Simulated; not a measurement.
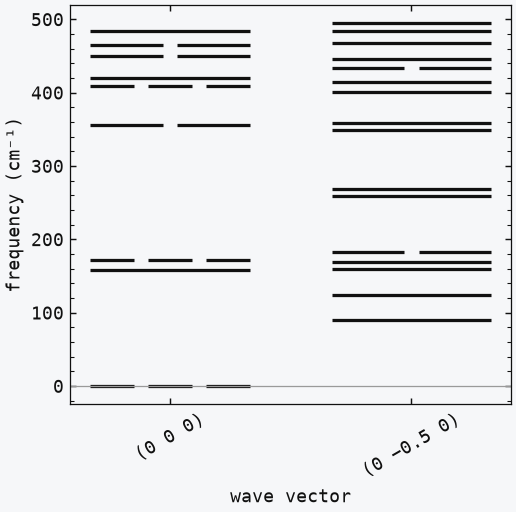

The picture above shows the phonon frequencies at several wave vectors (in fractions of the reciprocal vectors of the given cell) for Si, space group P6_122 (No. 178). Imaginary frequencies are drawn as negative.

Starting cell:
```yaml
crystal:
  lattice:
    - [5.47736, 0.00000, 0.00000]
    - [-2.73868, 4.74353, 0.00000]
    - [0.00000, 0.00000, 5.12492]
  atoms:
    - { symbol: Si, position: [0.23256, 0.46511, 0.25000] }
    - { symbol: Si, position: [0.53489, 0.76744, 0.58333] }
    - { symbol: Si, position: [0.23256, 0.76744, 0.91667] }
    - { symbol: Si, position: [0.76744, 0.53489, 0.75000] }
    - { symbol: Si, position: [0.46511, 0.23256, 0.08333] }
    - { symbol: Si, position: [0.76744, 0.23256, 0.41667] }
```

How it was computed, with an electronic-structure code: harmonic phonon frequencies at the irreducible points of a q mesh with atoms at rest in the given cell, q in fractions of the reciprocal cell vectors, no long-range term at q = 0, imaginary frequencies are negative, the first points where there are many; plane waves with PAW datasets. Level: PBE, no spin polarisation.

| setting | value |
| --- | --- |
| wave cutoff | 420 eV |
| k mesh | 6×6×6 |
| occupations | fixed |
| pressure | 0 GPa |
| phonon method | linear response |
| q mesh | 2×2×1 |

> What do the frequencies say about stability?

No frequency is imaginary, so the structure is stable to these displacements at the wave vectors computed.

> What is the highest frequency?

The highest mode among the wave vectors computed lies at 494.5 cm⁻¹, at (0 −0.5 0).

Keep in mind: response not fully shown to be converged on the k mesh.

The PBE phonon run behind this took 4.6 min (wall time) on one thread of Arm Neoverse V2, with a peak memory of 1.4 GiB. The command was `dft run input.yaml --threads 1 --pin off --max-ram 2560MiB --backend cpu --events-out ev --progress --plain --runs-dir out`. The host was shared, and the program was a development build.
